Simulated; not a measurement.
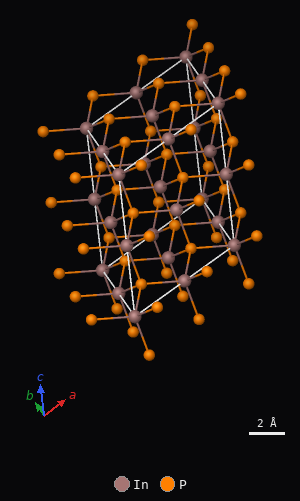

Starting frame of a dynamics run of a 16-atom cell of InP (built on the zincblende type). Style: ball-and-stick. Shown: the reduced simulation cell, slightly off an axis. Bonds to atoms that aren't drawn are left out. Lengths and directions refer to the drawn axes.

Computed with DFT, PBEsol, plane waves, PAW.

Input
```yaml
crystal:
  lattice:
    - [0.0, 5.9075751983, 5.9075751983]
    - [5.9075751983, 0.0, 5.9075751983]
    - [5.9075751983, 5.9075751983, 0.0]
  atoms:
    - { symbol: In, position: [0.0, 0.0, 0.0] }
    - { symbol: P, position: [0.125, 0.125, 0.125] }
    - { symbol: In, position: [0.0, 0.0, 0.5] }
    - { symbol: P, position: [0.125, 0.125, 0.625] }
    - { symbol: In, position: [0.0, 0.5, 0.0] }
    - { symbol: P, position: [0.125, 0.625, 0.125] }
    - { symbol: In, position: [0.0, 0.5, 0.5] }
    - { symbol: P, position: [0.125, 0.625, 0.625] }
    - { symbol: In, position: [0.5, 0.0, 0.0] }
    - { symbol: P, position: [0.625, 0.125, 0.125] }
    - { symbol: In, position: [0.5, 0.0, 0.5] }
    - { symbol: P, position: [0.625, 0.125, 0.625] }
    - { symbol: In, position: [0.5, 0.5, 0.0] }
    - { symbol: P, position: [0.625, 0.625, 0.125] }
    - { symbol: In, position: [0.5, 0.5, 0.5] }
    - { symbol: P, position: [0.625, 0.625, 0.625] }
kpoints:
  mp_grid: { grid: [2, 2, 2] }
hamiltonian:
  xc: pbesol
scf:
  occupations: { method: fermi_dirac, width: 0.026 }
md:
  ensemble: nve
  temperature: 300
  timestep: 2.0
  n_steps: 40
  initial_velocities: maxwell_boltzmann
  seed: 893
```

Run as
```bash
dft run input.yaml --threads 4 --pin off --max-ram 3686MiB --backend cpu --events-out ev --progress --plain --runs-dir out
```

**What does the trajectory do?**

The mean temperature in the second half is 153 K (standard deviation 40 K). The first frame carries almost no forces, so kinetic energy first flows into potential energy: the temperature drops from 300 to 95 K within 30 fs, and without a thermostat its mean stays below the start. The potential energy still changes at the end, so equilibrium isn't shown. The potential energy in the second half lies on average 17.9 meV per atom above the first frame. Root-mean-square distances from the starting positions over the second half, with the common drift of all atoms taken out: In 0.10 Å, P 0.09 Å. The run lasts only 80 fs, too short to tell vibration from diffusion. The total energy stays between 0 and 0.069 meV per atom of its start. A straight-line fit has a slope that amounts to +0.016 meV per atom over 80 fs (under 0.1 % of the mean kinetic energy), and the ripple about it is 0.3 % of the kinetic energy's fluctuation. With a drift under 2 % and a ripple under 7 %, the integration is accurate.

Along the run (each row but the first and the last is the mean over the interval that it begins):

```json
{"time (fs)": "0.0", "potential energy (meV/atom)": "0.0", "T (K)": "300"}
{"time (fs)": "12.0", "potential energy (meV/atom)": "15.8", "T (K)": "170"}
{"time (fs)": "24.0", "potential energy (meV/atom)": "24.2", "T (K)": "101"}
{"time (fs)": "36.0", "potential energy (meV/atom)": "18.5", "T (K)": "148"}
{"time (fs)": "48.0", "potential energy (meV/atom)": "12.7", "T (K)": "195"}
{"time (fs)": "60.0", "potential energy (meV/atom)": "17.6", "T (K)": "155"}
{"time (fs)": "72.0", "potential energy (meV/atom)": "23.1", "T (K)": "109"}
```

The paths of the atoms, magnified 3 times:

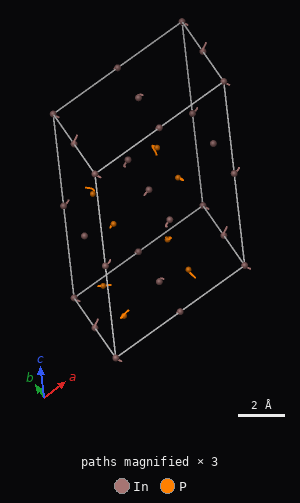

The run took about 10 core-minutes on a shared host.
